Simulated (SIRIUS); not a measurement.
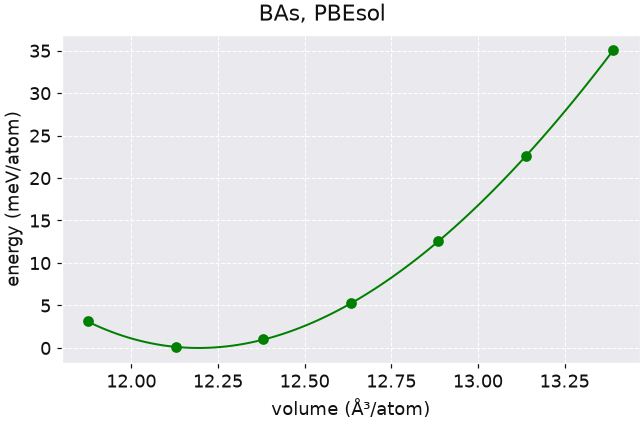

Figure. Energy against volume for BAs, space group Pm-3m (No. 221) (cell built by us, not taken from a database).

A third-order Birch–Murnaghan fit gives V0 = 12.19 Å³/atom, B0 = 113 GPa and B′ = 4.4. The energy is 3.11 meV/atom at volume 11.88 Å³/atom and 35.08 meV/atom at 13.39 Å³/atom; the lowest computed point is at volume 12.13 Å³/atom (0.10 meV/atom), and no other minimum shows.

How it was computed, with SIRIUS 7.12.0: all-electron LAPW DFT, no spin polarisation; energies at scaled volumes of the given cell, shape and fractions fixed, counted from the fit's minimum, third-order Birch-Murnaghan fit. Level: PBEsol.

```csv
setting,value
k mesh,9×9×9
occupations,Fermi–Dirac
smearing width,0.05 eV
potentials,all electron FP LAPW
program settings,"basis apw+lo standard, gk cutoff 3.71 1/bohr, pw cutoff 20 1/bohr"
```

Cell as given: a = 2.934 Å, b = 2.934 Å, c = 2.934 Å, α = 90.00°, β = 90.00°, γ = 90.00°; 2 atoms.

Cost: the PBEsol equation of state behind this (2 atoms in its input) took 3.4 min on one thread of Arm Neoverse V2. The host was shared, so the time is rough.
